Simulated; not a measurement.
Given this structure, the end point of a relaxation with DFT PBEsol, scalar-relativistic, plane waves, PAW; the starting structure was generated, so it need not be a known form of this composition, written in its standard cell:

```cif
data_structure
_symmetry_space_group_name_H-M 'R-3m:H'
_symmetry_Int_Tables_number 166
_cell_length_a 2.9260
_cell_length_b 2.9260
_cell_length_c 18.9460
_cell_angle_alpha 90.000
_cell_angle_beta 90.000
_cell_angle_gamma 120.000
_cell_volume 140.47
loop_
_atom_site_label
_atom_site_type_symbol
_atom_site_symmetry_multiplicity
_atom_site_Wyckoff_symbol
_atom_site_fract_x
_atom_site_fract_y
_atom_site_fract_z
_atom_site_occupancy
Mo1 Mo 3 a 0.00000 0.00000 0.00000 1
Mo2 Mo 6 c 0.00000 0.00000 0.22453 1
```

> What does the kinematic electron diffraction pattern along [210] look like at 100 kV (B = 0.5 Å²)?

The spots form a rectangular net whose two shortest vectors correspond to d = 6.32 Å and 1.46 Å, 90.0° apart. They are 0 0 3 (weak) and 1 -2 0. The pattern has symmetry 2mm. The lattice centring (R) removes all reflections that break −h + k + l = 3n; reflections such as 1 -2 -3, 1 -2 3, 1 -2 -6 are allowed by the space group alone, but for these atoms absent or too weak to see.

Strongest reflections with d > 0.80 Å, one of each family (|F|² from tabulated Gaussian fits of the electron scattering factors, times a small damping for the curvature of the Ewald sphere):

```tsv
hkl	d (Å)	I (strongest = 100)
0 0 9	2.105	100
1 -2 0	1.463	45
1 -2 9	1.201	26
0 0 18	1.053	17
1 -2 18	0.854	8
0 0 12	1.579	1
```

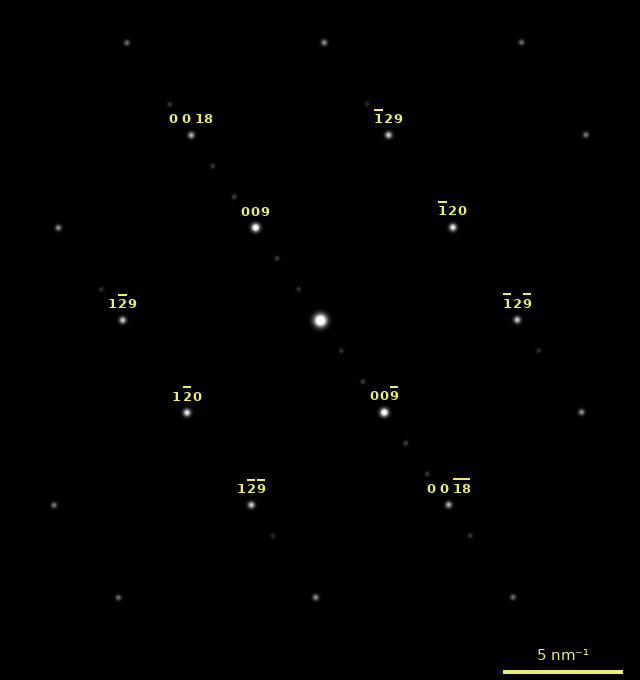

Calculated pattern, seen from the source side with [210] pointing towards the source.

Cost: the PBEsol cell relaxation behind this (3 atoms in its input) needed 3.3 min of wall time on one thread (processor not recorded). The program was a development build.
